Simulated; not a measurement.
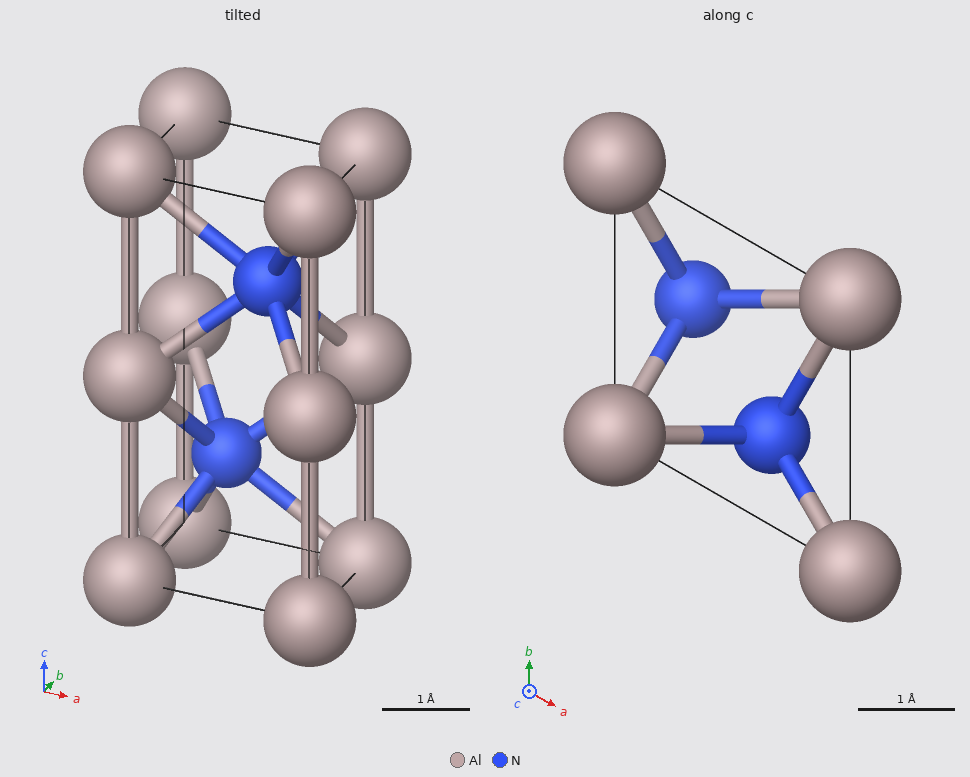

A ball-and-stick picture of a crystal structure, seen slightly off an axis and along the c axis. The wireframe shows the conventional unit cell.

AlN, nickel arsenide (NiAs) type, space group P6_3/mmc (No. 194), a = 2.833 Å, b = 2.833 Å, c = 4.841 Å, α = 90.00°, β = 90.00°, γ = 120.00°. Origin of the cell: a structure type filled with these elements by a generator (whether the compound takes this form wasn't checked). Earlier steps of the study may have refined or changed the cell and positions. A calculation with the program used it as input.

This one geometry was computed with an electronic-structure code (DFT, plane waves, PAW) at six levels of theory: Hartree-Fock, PBE, PBE0, HSE06, dielectric-dependent PBE0 (fraction 1/eps_inf of PBE) and r2SCAN. It was relaxed beforehand with r2SCAN.

Which level gives the highest pressure at this volume, and what does that say about its equilibrium volume?

Highest: PBE (6.3 GPa), which points to the largest equilibrium volume. Lowest, with the smallest volume: Hartree-Fock (-4.4 GPa). Levels within 0.5 GPa of each other can't be told apart.

How does the band gap change with the level of theory?

PBE: a gap of 4.92 eV, indirect; r2SCAN: a gap of 5.69 eV, indirect; HSE06: a gap of 6.30 eV, indirect; dielectric-dependent PBE0 (fraction 1/eps_inf of PBE): a gap of 6.53 eV, indirect; PBE0: a gap of 7.04 eV, indirect; Hartree-Fock: a gap of 14.23 eV, indirect.

Collect the results in a table.

| level | cutoff (eV) | k-mesh of the run's cell | gap (eV) | pressure (GPa) |
| --- | --- | --- | --- | --- |
| Hartree-Fock | 420 | 9×9×4 | 14.23 | -4.4 |
| PBE | 420 | 12×12×6 | 4.92 | 6.3 |
| PBE0 | 420 | 9×9×4 | 7.04 | -1.7 |
| HSE06 | 420 | 9×9×4 | 6.30 | -1.7 |
| dielectric-dependent PBE0 (fraction 1/eps_inf of PBE) | 420 | 9×9×4 | 6.53 | 0.1 |
| r2SCAN | 500 | 12×12×6 | 5.69 | 0.0 |

Gaps are taken on the k-mesh, the band path or extra points of each run.

Time and hardware: 6 timed runs behind this (inputs of 4 atoms) took 1.7 to 58 s of wall time each (median 37 s), on 2 threads of Arm Neoverse V2. Among them: PBE band structure, 1.7 s; r2SCAN single point, 3.2 s; HSE06 single point, 36 s; PBE0 single point, 38 s. Launch command: `dft run input.yaml --threads 2 --pin off --max-ram 2211MiB --backend cpu --events-out ev --progress --plain --runs-dir out`. The times give a sense of scale, and aren't a controlled comparison. The hosts were shared with other jobs. The program was a development build.
